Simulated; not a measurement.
## SiC: band-structure calculation

System: SiC (R-3m, 4 atoms in the cell).
Method: DFT, PBE, plane waves, PAW, no spin polarisation.

The structure was built on a prototype by a generator. The geometry comes from this level: r2SCAN. Figures and captions count atoms from 1; the log counts them from 0 in places.

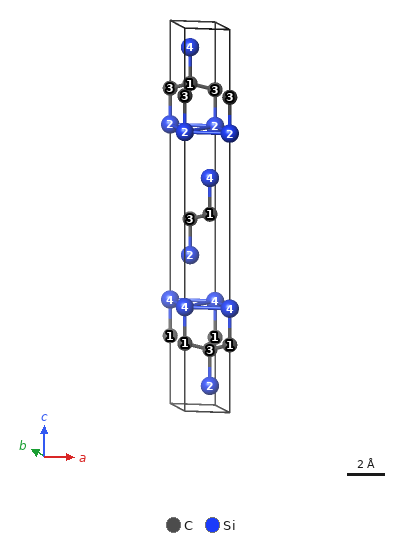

Figure 1. The input geometry (ball-and-stick view of the cell 3 times as large as that of the calculation, set on its symmetry axes, seen slightly off an axis; atoms are numbered from 1 in the order of the input). An atom can appear more than once, as a periodic image.

Input file:
```yaml
crystal:
  lattice:
    - [1.2669330465, 0.7314641355, 7.17825453]
    - [-1.2669330465, 0.7314641355, 7.17825453]
    - [0.0, -1.462928271, 7.17825453]
  atoms:
    - { symbol: C, position: [0.1767202024, 0.1767202024, 0.1767202024] }
    - { symbol: Si, position: [0.7286037424, 0.7286037424, 0.7286037424] }
    - { symbol: C, position: [0.8232797976, 0.8232797976, 0.8232797976] }
    - { symbol: Si, position: [0.2713962576, 0.2713962576, 0.2713962576] }
kpoints:
  mp_grid: { grid: [12, 12, 12] }
  band_path:
    path:
      - [[0.0, 0.0, 0.0], [0.5, 0.5, 0.5], [0.8264109266881, 0.1735890733119, 0.5]]
      - [[0.5, -0.1735890733119, 0.1735890733119], [0.5, 9.949792229926e-17, 3.925875743967e-17], [0.0, 0.0, 0.0], [0.336794536656, -0.336794536656, 2.933820194422e-18]]
      - [[0.663205463344, -3.746575515611e-17, 0.336794536656], [0.5, -2.186311884106e-16, 0.5], [0.0, 0.0, 0.0]]
    npoints: 10
hamiltonian:
  xc: pbe
scf:
  occupations: { method: fermi_dirac, width: 0.02 }
  n_extra_bands: 5
output:
  forces: true
  stress: true
  eigenvalues: true
```

Launch command:
```bash
dft run input.yaml --threads 2 --pin off --max-ram 2211MiB --backend cpu --events-out ev --progress --plain --runs-dir out
```

What the program printed:
```
basis.fft_grid_basis auto: the FFT boxes are laid along the combinations [[1, 0, -1], [0, 1, -1], [0, 0, 1]] of the cell's own vectors, 2.534, 2.534 and 7.326 Å long. The dense box has 18×18×50 points. Along the cell's own vectors, as sized, it would have 50×50×50, 7.72 times as many. Of the 12 symmetry operations that the crystal satisfies within crystal.symmetry.tolerance (time reversal apart; of a slab, those that keep its plane) the dense box along the cell's own vectors carries 12, and the one as laid loses 8 of those. basis.fft_grid_basis: typed keeps the cell's own vectors: state it where this run's energies or levels are differenced outside the engine with another run's, or held beside a run that keeps those vectors.
scf.n_extra_bands = 5 over 8 filled bands (N_el = 16.0): the run solves 13 bands
Engine: dft, aarch64-unknown-linux-gnu
Pseudopotentials: kind: paw
Pseudopotential: C, paw, valence charge 4, recommended cutoff 420 eV (normal), C.paw
Pseudopotential: Si, paw, valence charge 4, recommended cutoff 420 eV (normal), Si.paw
Functional definition: PBE
  parameter kappa = 0.804
  parameter beta = 0.06672455060314922
  exchange = pbe_x(kappa = kappa, mu = beta*pi^2/3)
  correlation = pbe_c(beta = beta)
Crystal: 4 atoms, lattice volume = 39.913 Å³
Basis set: ecut = 420 eV, 767 PW (Γ), FFT grids on a1−a3, a2−a3, a3, exchange–correlation on 36×36×100 points (8 copies of the dense FFT grid, shifted against one another)
Bands: 13, of which v1, the nominal top of the filled ones, is band 8 counted from 1 (7 counted from 0)
Symmetry: 12 space group operations
Space group: R-3m (ITA 166), of the structure as read, at distance tolerance 3.4e-5 Å
k-points: 189 of 1728
Non-local potential: C, projectors of the file, l = 0: 2, l = 1: 2, l = 2: 1
Non-local potential: Si, projectors of the file, l = 0: 2, l = 1: 2, l = 2: 2
PAW form: soft (Blöchl's): semilocal exchange-correlation on the pseudo side does not see the compensation charge
PAW one-centre angular grid: C, 110 points (default); XC on 64 Gauss nodes
PAW one-centre angular grid: Si, 110 points (default); XC on 64 Gauss nodes
Initial density: superposition of atomic densities (neutral atoms: chi_scale 0, normalization atom), corrected by the library's trained network
Initial wavefunctions: pseudopotential atomic-orbital guess
Functional: x = pbe(κ = 0.804, μ = 0.2195149727645171), c = pbe(β = 0.06672455060314922)
SCF iter   1: F=—  HF=-1771.659602 eV  |F-HF|=—  |Δ(HF+E_count)|=         —  Δρ=5.31e-3  dr2=9.07e-3  ethr=1.77e-3  ⟨swp⟩=6.3  Hψ=16786  notcnv=0
preconditioner: auto → none  [metal: Δε(μ)=0.002 eV  Ē_g=12.160 eV  σ=0.020 eV  W_gap=0.03  n_scr=4 (ndim 8)  ℏωp=23.5 eV  f_vac=0.000  D(μ)=1.30/eV (n_scr^D=4)  sad-step TF]
SCF iter   2: F=—  HF=-1771.659213 eV  |F-HF|=—  |Δ(HF+E_count)|=   3.89e-4  Δρ=3.08e-3  dr2=3.57e-3  ethr=5.67e-5  ⟨swp⟩=1.5  Hψ=4097  notcnv=0  defer=25
SCF iter   3: F=—  HF=-1771.658860 eV  |F-HF|=—  |Δ(HF+E_count)|=   3.53e-4  Δρ=4.16e-4  dr2=2.18e-4  ethr=2.23e-5  ⟨swp⟩=2.5  Hψ=3916  notcnv=0  defer=56
SCF iter   4: F=—  HF=-1771.658818 eV  |F-HF|=—  |Δ(HF+E_count)|=   4.22e-5  Δρ=1.52e-4  dr2=5.03e-5  ethr=1.36e-6  ⟨swp⟩=2.3  Hψ=3067  notcnv=0  defer=56
SCF iter   5: F=—  HF=-1771.658723 eV  |F-HF|=—  |Δ(HF+E_count)|=   9.45e-5  Δρ=5.64e-5  dr2=5.46e-6  ethr=3.14e-7  ⟨swp⟩=1.4  Hψ=2419  notcnv=0  defer=56
SCF iter   6: F=—  HF=-1771.658722 eV  |F-HF|=—  |Δ(HF+E_count)|=   8.15e-7  Δρ=1.17e-5  dr2=1.69e-7  ethr=3.41e-8  ⟨swp⟩=1.8  Hψ=2576  notcnv=0  defer=56
SCF iter   7: F=-1771.658722 eV  HF=-1771.658722 eV  |F-HF|=4.04e-9  |Δ(HF+E_count)|=   1.95e-8  Δρ=2.16e-6  dr2=4.82e-9  ethr=6.25e-10  ⟨swp⟩=7.2  Hψ=9929  notcnv=0
the search or the solves at the SCF's close seem to have found levels that the self-consistency loop had missed (the run counts 1). By its estimate they hold under 1e-12 electrons; where the run keeps them, the occupations were computed again with them
SCF 1 converged in 7 iterations: F = -1771.658722 eV  dr2 = 4.82e-9
  greatest PAW one-centre occupation: 0.648 electrons in one spin orbital (limit 2), on the C atom at site 2 (counted from 0), in its partial waves of l = 0
```

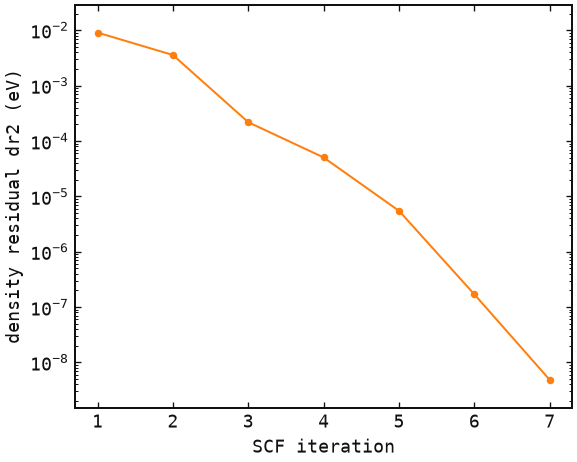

Figure 2. Convergence of the self-consistent field: density residual dr2 against the SCF iteration. The residual falls at every step.

```
NSCF: frozen V_eff on 73 k-points
SCF converged after 7 iterations
Free energy (F): -1771.658722 eV
Harris-Foulkes:  -1771.658722 eV  (|F-HF|=4.04e-9)
Internal energy: -1771.657009 eV  (E = F + TS)
E sigma→0 (E₀):  -1771.657865 eV
Entropy (-TS):   -0.001714 eV (-0.428 meV/atom)
Fermi energy:    11.524225 eV
--- Per-component energies (eV) ---
  E_band       = 65.628159
  E_kinetic    = 266.891173
  E_local      = -398.892093  (includes V_loc(G=0)·N_el)
  E_nonlocal   = 104.217540
  E_hartree    = 163.834375
  E_xc         = -209.597433
  E_vxc        = -216.897426  (∫ρ·V_xc dr)
  E_paw        = -1223.120831  (= ΣΔE_a)
  E_vpaw       = -17.358251  (= ΣTr[D̂ρ^β])
  E_aug_tail   = 0.000030  (compensation charges beyond the density's cutoff)
  E_ewald      = -474.989769
  E_smearing   = -0.001714  (= −TS)
  E_closure    = 0.000000  (closes the sum)
  Σ components = -1771.658722   (vs F -1771.658722, Δ=0.00e0)
--- Forces (eV/Å), atoms counted from 1 ---
  atom   1  C      0.00000000    -0.00000000    -0.27648756
  atom   2  Si     0.00000000    -0.00000000    -0.23979338
  atom   3  C      0.00000000     0.00000000     0.27648756
  atom   4  Si    -0.00000000     0.00000000     0.23979338
  max |Σ_I F_I| component: 5.55e-17 eV/Å
--- Stress (GPa, compression-positive) ---
        4.042308       0.000000       0.000000
        0.000000       4.042308       0.000000
       -0.000000       0.000000       1.770105
  P = ⅓ Tr σ = 3.2849 GPa (32.849 kbar)
--- Band table (eV; the first three rows and the last of 189) ---
  k-point 0: bands = ["-7.9854", "-1.8405", "-1.7217", "4.6404", "6.6245", "9.3734", "9.3734", "16.1391", "16.9139", "18.3935", "18.3935", "20.9694", "24.4229"]
  k-point 1: bands = ["-7.8183", "-1.7000", "-1.4528", "4.7826", "6.8358", "8.6179", "9.0445", "15.7763", "17.1053", "18.5152", "18.8804", "21.1569", "21.6785"]
  k-point 2: bands = ["-7.3188", "-1.1882", "-0.7405", "5.2075", "6.7987", "7.4530", "8.2845", "14.7590", "17.2533", "18.2578", "18.6131", "19.7986", "19.8224"]
  k-point 188: bands = ["-7.9729", "-2.7963", "0.2678", "2.0535", "9.3723", "9.3723", "10.9176", "11.0104", "18.3890", "18.3890", "19.9528", "20.6211", "24.6252"]
```

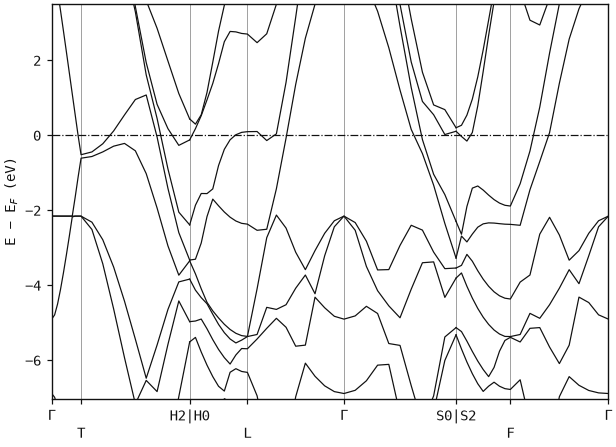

Figure 3. Band structure along Γ–T–H2|H0–L–Γ–S0|S2–F–Γ, with energies from the Fermi level. Bands cross the Fermi level: a metal at this level of theory.

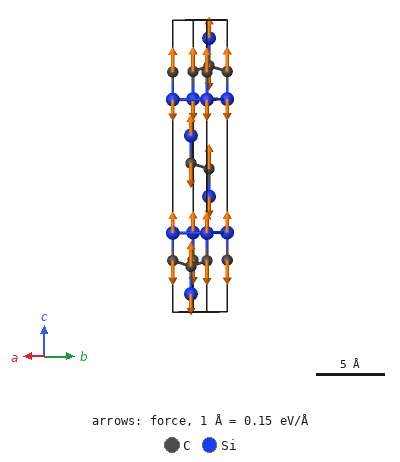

Figure 4. Forces on the atoms as orange arrows (ball-and-stick view of the cell 3 times as large as that of the calculation, set on its symmetry axes, seen at an oblique angle). The largest act on C1, C3 (0.28 eV/Å); Si2, Si4 (0.24 eV/Å). Atoms are counted from 1 in the order of the input and aren't labelled in the picture. The geometry is not a stationary point of this energy.

Key numbers:

- outcome: converged
- space group (tolerance 0.01 Å): R-3m (166)
- electrons treated: 16
- free energy: −1771.6587 eV
- Fermi energy: 11.524 eV
- band gap: none (metallic)
- pressure: 3.28 GPa
- largest force (length of the vector): 0.276 eV/Å
- hardware: 2 threads of Arm Neoverse V1, 24 GiB of memory available, shared host
- wall time: 4.3 s (CPU time 8.4 s)
- peak memory: 0.36 GiB
